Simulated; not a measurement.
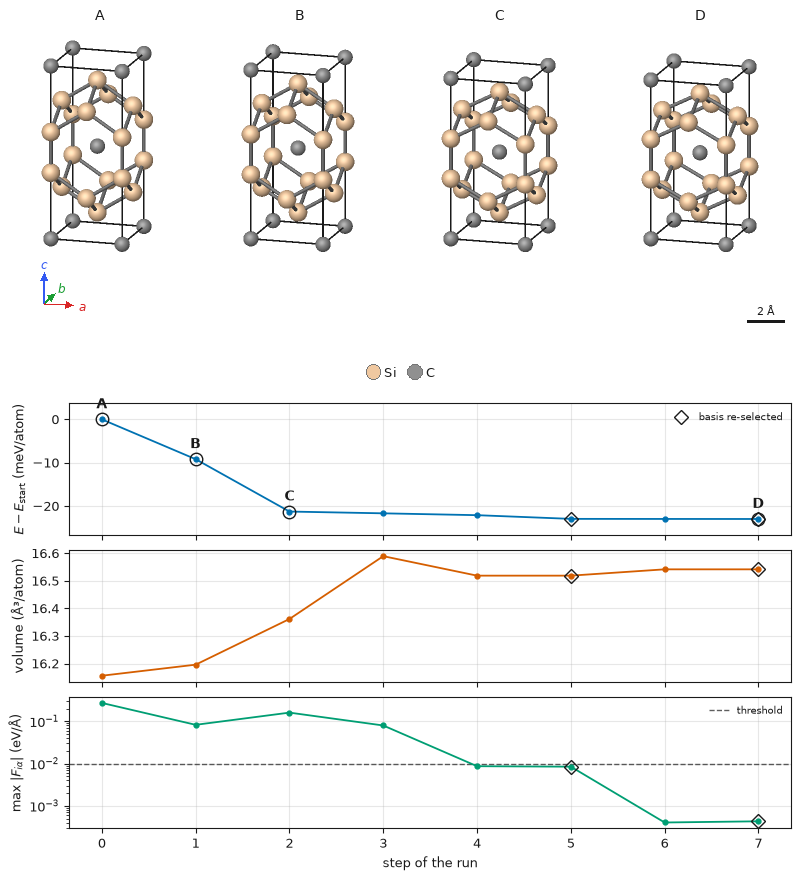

Frames of a relaxation of crystalline Si4C (a generated structure, set up in I4/mmm), marked on the history of the run. Style: ball-and-stick. Shown: the conventional cell (2 times the calculation's cell), slightly off an axis. Lengths and directions refer to the drawn axes.

Method: DFT PBE, scalar-relativistic, plane waves, PAW.

Input
```yaml
crystal:
  lattice:
    - [-2.03415798, 2.03415798, 4.88054335]
    - [2.03415798, -2.03415798, 4.88054335]
    - [2.03415798, 2.03415798, -4.88054335]
  atoms:
    - { symbol: Si, position: [0.75, 0.25, 0.5] }
    - { symbol: Si, position: [0.6177941, 0.6177941, 0.0] }
    - { symbol: Si, position: [0.3822059, 0.3822059, 0.0] }
    - { symbol: Si, position: [0.25, 0.75, 0.5] }
    - { symbol: C, position: [0.0, 0.0, 0.0], spin: 1.23 }
basis:
  ecutwfc: 420
kpoints:
  mp_grid: { grid: [14, 14, 14] }
hamiltonian:
  xc: pbe
scf:
  occupations: { method: gaussian, width: 0.1 }
output:
  forces: true
  stress: true
  eigenvalues: true
  populations: true
  write_density: true
  write_potential: true
  elf: true
  volumetric_format: npy
magnetization:
  spin_polarized: true
relax:
  adjacent_minimum: "off"
  f_tol: 0.01
  max_steps: 80
  cell: { stress_tol: 0.05 }
```

Launched with:
```bash
dft run input.yaml --threads 1 --pin off --max-ram 2560MiB --backend cpu --events-out ev --progress --plain --runs-dir out
```

Describe the path.

Answer. The largest moves relative to the cell, 0.079 Å, are those of Si2 and Si3. Si3 goes along −c. C stays in place. The volume changes by +2.4 %, with a = b 4.068 → 4.294 Å (+5.5 %), c 9.761 → 8.972 Å (−8.1 %). Among the contacts that change: Si2–Si3 2.300 → 2.271 Å, Si1–Si2 2.409 → 2.416 Å. Bond angles that change, for instance: Si2–Si1–Si2 115.2° → 125.4°, Si1–Si3–Si2 122.4° → 117.3°, Si1–Si3–Si4 73.3° → 77.9°. The space group stays I4/mmm (No. 139). Over 5 accepted moves (7 points after the start) the energy falls by 23.0 meV per atom. Largest force component: 0.27 eV/Å at the start, 0.00043 eV/Å at the end. The pressure goes from −0.30 to 0.00 GPa. At 2 points the geometry stayed and the basis and grid were re-selected for the new cell (energy shift of 0.9 meV per atom at most each time). Energy changes below include the shifts from bases selected anew. From step 0 to 1: volume +0.2 %, energy −9.2 meV per atom. From step 1 to 2: Si atoms move most (0.05 Å), volume +1.0 %, energy −12.1 meV per atom. From step 2 to 7: Si atoms move most (0.02 Å), volume +1.1 %, energy −1.7 meV per atom.

The PBE cell relaxation behind this (5 atoms in its input) took 14 min of wall time on one thread of AMD EPYC (Zen 3), with a peak memory of 0.82 GiB. The host was shared, so the time is rough. The program was a development build.
